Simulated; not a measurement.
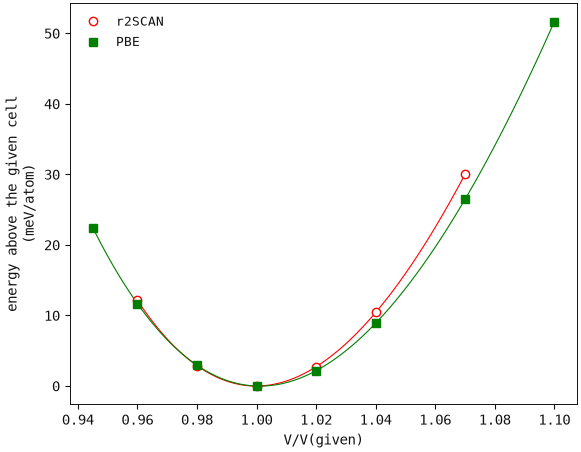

The figure shows the energy above the given cell against V/V(given), with one curve for each functional, for BiRh (space group F-43m).

Computed with an electronic-structure code: plane-wave density functional theory, PAW datasets, Gaussian smearing 0.05 eV: equation of state, the given cell scaled in volume with shape and atoms relaxed at each volume (as far as symmetry leaves them free); third-order Birch-Murnaghan fit. All runs: no spin polarisation.

PAW set soft_2; k mesh 10×10×10; symmetry use detected.

Settings that differ: r2SCAN: wave cutoff 500 eV; PBE: wave cutoff 420 eV; V(given) differs: r2SCAN 27.62 Å³/atom, PBE 28.44 Å³/atom.

### Order the curves by fitted bulk modulus, smallest first.

PBE 71.8, r2SCAN 81.5 GPa.

The computed values:

r2SCAN:
| V/V(given) | energy above the given cell (meV/atom) |
| --- | --- |
| 0.96 | 12.14 |
| 0.98 | 2.88 |
| 1.00 | 0.00 |
| 1.02 | 2.73 |
| 1.04 | 10.42 |
| 1.07 | 30.01 |

PBE:
| V/V(given) | energy above the given cell (meV/atom) |
| --- | --- |
| 0.945 | 22.46 |
| 0.960 | 11.67 |
| 0.980 | 2.94 |
| 1.000 | 0.00 |
| 1.020 | 2.18 |
| 1.040 | 8.90 |
| 1.070 | 26.45 |
| 1.100 | 51.66 |

Wall-clock times with 2 atoms in the input, where recorded: PBE single point (8 runs), 1.9 to 19 s each on 2 threads of Arm Neoverse V2; r2SCAN single point (6 runs), 6.3 to 44 s each on 2 threads of Arm Neoverse V1. Each time covers all that its run computed. The hosts were shared, so the times are rough. The program was a development build.
